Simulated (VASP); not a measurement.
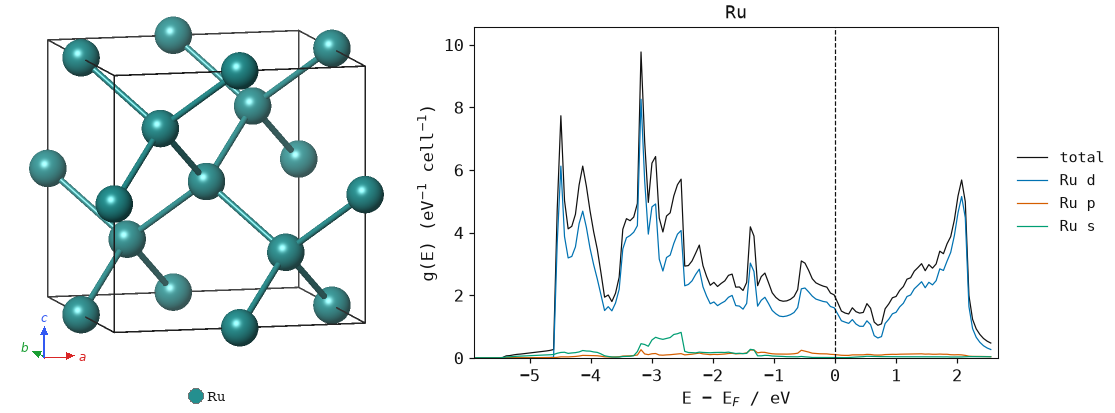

Density of states, beside the structure. Energies are counted from the Fermi level. The partial curves are projected inside the PAW spheres; the rest of the total lies in parts that aren't drawn and between the spheres.

System: diamond-type Ru, space group Fd-3m, 2 atoms in the primitive cell; cubic a = 5.454 Å.

Method: PBE, VASP PAW PBE potentials, release 64 (Ru_pv), no spin polarisation, no spin-orbit coupling, 10×10×10 k mesh in the self-consistent step, 520 eV cutoff, Fermi-Dirac smearing of 0.03 eV (VASP).

> What is the density of states at the Fermi level?

It is a metal. The density of states at the Fermi level is about 1.8 per eV and cell (mean within 0.25 eV), or 0.92 per atom.

> Where is the tallest peak in the window, and which states make it?

The tallest peak in the window is at −3.2 eV; by projected weight it is Ru d almost alone (inside the spheres).

> Which states dominate at the Fermi level?

By projected weight, the states within 0.3 eV of the Fermi level are Ru d almost alone (inside the spheres).

The density of states was taken on a 15×15×15 mesh with the tetrahedron method. This isn't the form of Ru at room conditions, which is hcp.

Run time: the VASP run behind this (2 atoms in its input) took 49 s of wall time on one MPI rank of Intel Xeon Platinum 8488C (Sapphire Rapids). Command: `mpirun -np 1 vasp_std > vasp.out`. The host was shared with other jobs, which can slow a run.
